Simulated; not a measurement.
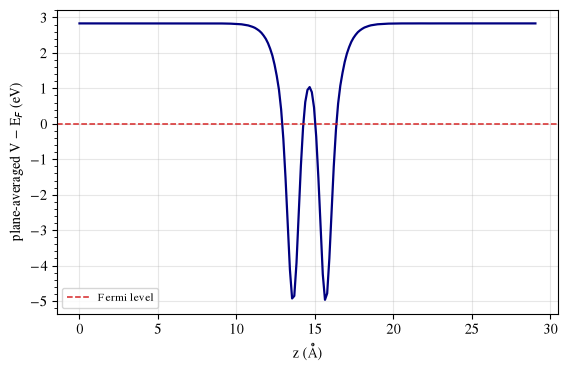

Li2H. Plane average of the electrostatic potential energy of an electron across the slab.

A structure generated by program, which may or may not match a known phase.

Method: DFT r2SCAN, scalar-relativistic, plane waves, PAW.

**What is the work function?**

The potential is flat in the vacuum, 2.8 eV above the Fermi level; this is the work function, the same on both faces.

**What are the slab's thickness and the vacuum gap?**

The outermost nuclei are 2.2 Å apart, in 2 atomic planes; the rest of the cell's height, 27.0 Å, is vacuum.

Run time: the r2SCAN single point behind this (6 atoms in its input) took 6.8 min on one thread of Arm Neoverse N1, with a peak memory of 1 GiB. The host was shared, and the program was a development build.
